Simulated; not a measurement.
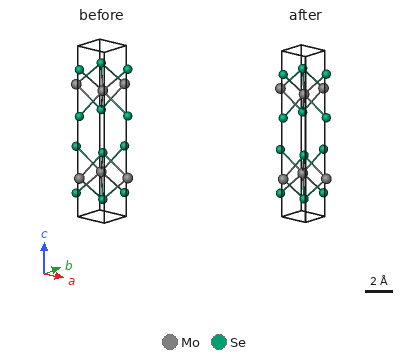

The structure of solid MoSe2 (built on the 2H (MoS2) bulk type) before (left) and after (right) a relaxation, at one scale.

A ball-and-stick model of the cell of the calculation, seen slightly off an axis.

Computed with DFT, PBE-D3(BJ), plane waves, PAW.

Input
```yaml
crystal:
  lattice:
    - [3.67568861, 0.0, 0.0]
    - [-1.837844305, 3.1832397127, 0.0]
    - [0.0, 0.0, 13.11772264]
  atoms:
    - { symbol: Mo, position: [0.3333333333, 0.6666666667, 0.25] }
    - { symbol: Mo, position: [0.6666666667, 0.3333333333, 0.75] }
    - { symbol: Se, position: [0.6666666667, 0.3333333333, 0.3867943742] }
    - { symbol: Se, position: [0.6666666667, 0.3333333333, 0.1132056258] }
    - { symbol: Se, position: [0.3333333333, 0.6666666667, 0.8867943742] }
    - { symbol: Se, position: [0.3333333333, 0.6666666667, 0.6132056258] }
kpoints:
  mp_grid: { grid: [12, 12, 2] }
hamiltonian:
  xc: pbe
  dispersion: d3bj
scf:
  occupations: { method: fermi_dirac, width: 0.02 }
relax:
  f_tol: 0.005
  cell: {}
```

Launched with:
```bash
dft run input.yaml --threads 2 --pin off --max-ram 29491MiB --backend cpu --events-out ev --progress --plain --runs-dir out
```

### Describe what moved and what it gained.

The energy falls by 491 meV per atom in 5 accepted moves (6 points after the start). Largest force component: 2.5 eV/Å at the start, 0.0015 eV/Å at the end. Pressure: −20.46 GPa at the start and 0.00 GPa at the end. The SCF was repeated once at an unchanged geometry on a basis and grid sized afresh for the cell, which shifted the energy by 0.6 meV per atom at most. The largest moves relative to the cell, 0.068 Å, are those of Se3, Se4, Se5 and Se6. Se5 goes along −c. Mo stays in place. The drawn cell changes as follows: a = b 3.676 → 3.277 Å (−10.8 %), c 13.118 → 12.734 Å (−2.9 %); the volume changes by −22.8 %. Some distances before and after: Se3–Se3 3.676 → 3.277 Å, Mo1–Se3 2.779 → 2.526 Å. Bond angles that change, for instance: Se3–Mo1–Se4 80.4° → 83.0°. The space group stays P6_3/mmc (No. 194).

The PBE-D3(BJ) relaxation behind this (6 atoms in its input) took 36 s (wall time) on 2 threads of AMD EPYC 7R13 (Zen 3), with a peak memory of 0.74 GiB. The host was shared, so the time is rough. The program was a development build.
